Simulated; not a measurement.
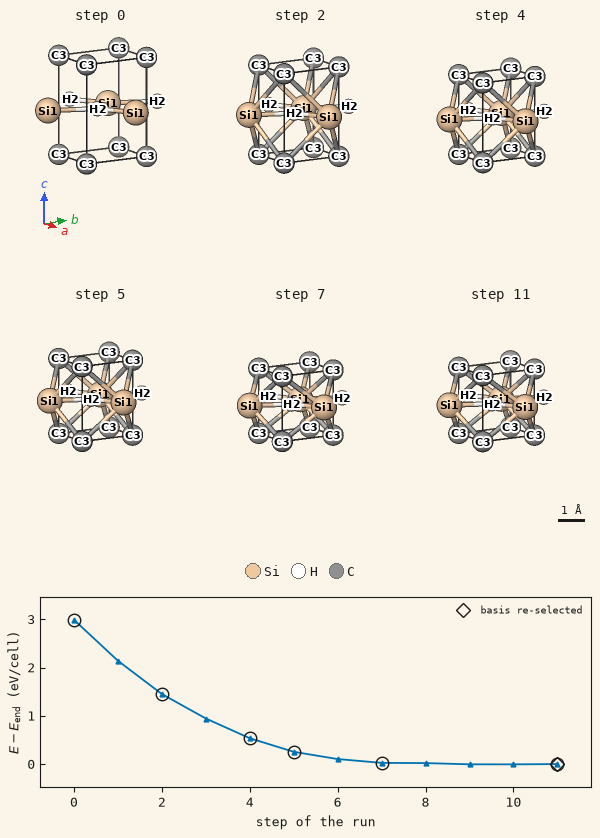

Frames of a relaxation of a crystal of SiHC (a generated structure, set up in P-6m2) (coarse preliminary run), marked on the history of the run. A ball-and-stick model of the cell of the calculation, seen slightly off an axis.

Theory: DFT PBE, scalar-relativistic, plane waves, PAW. Set-up: plane-wave cutoff 420 eV; k-point mesh 6 × 6 × 4; occupations gaussian; smearing width 0.1 eV; no spin polarisation; cell and atoms relaxed; force threshold 0.04 eV/Å; at most 70 steps.

Q: Describe the path.

A: After 10 accepted moves (11 points after the start) the energy has fallen by 2.988 eV per cell of the calculation. All forces vanish by symmetry, so only the cell relaxes. Pressure: −22.76 GPa at the start and −0.06 GPa at the end. At 1 point the geometry stayed and the basis and grid were re-selected for the new cell (energy shift of 5.6 meV per cell of the calculation at most each time). The atoms keep their places relative to the cell (all moves are under 0.005 Å). The drawn cell changes as follows: a = b 3.516 → 3.032 Å (−13.8 %), c 3.910 → 2.608 Å (−33.3 %); the volume changes by −50.4 %. Among the contacts that change: Si1–Si1 3.910 → 2.608 Å, Si1–C3 2.818 → 2.183 Å, Si1–Si1 (another image) 3.516 → 3.032 Å, Si1–H2 2.030 → 1.751 Å. New near contacts form, among them: Si1–C3 (2.82 → 2.18 Å). The space group stays P-6m2 (No. 187). Energy changes below include the shifts from bases selected anew. From step 0 to 2: volume −24.9 %, energy −1.537 eV per cell of the calculation. From step 2 to 4: volume −19.4 %, energy −0.916 eV per cell of the calculation. From step 4 to 5: volume −11.7 %, energy −0.281 eV per cell of the calculation. From step 5 to 7: volume −11.7 %, energy −0.229 eV per cell of the calculation. From step 7 to 11: volume +5.1 %, energy −25.0 meV per cell of the calculation.

Limits of the set-up: the k-point mesh may be coarse for a cell with partly filled bands.

Timing: the PBE cell relaxation behind this (3 atoms in its input) took 18 s (wall time) on one thread of Intel Xeon at 2.7 GHz, with a peak memory of 0.32 GiB. The command was `dft run input.yaml --threads 1 --pin off --max-ram 2560MiB --backend cpu --events-out ev --progress --plain --runs-dir out`. The host was shared, and the program was a development build.
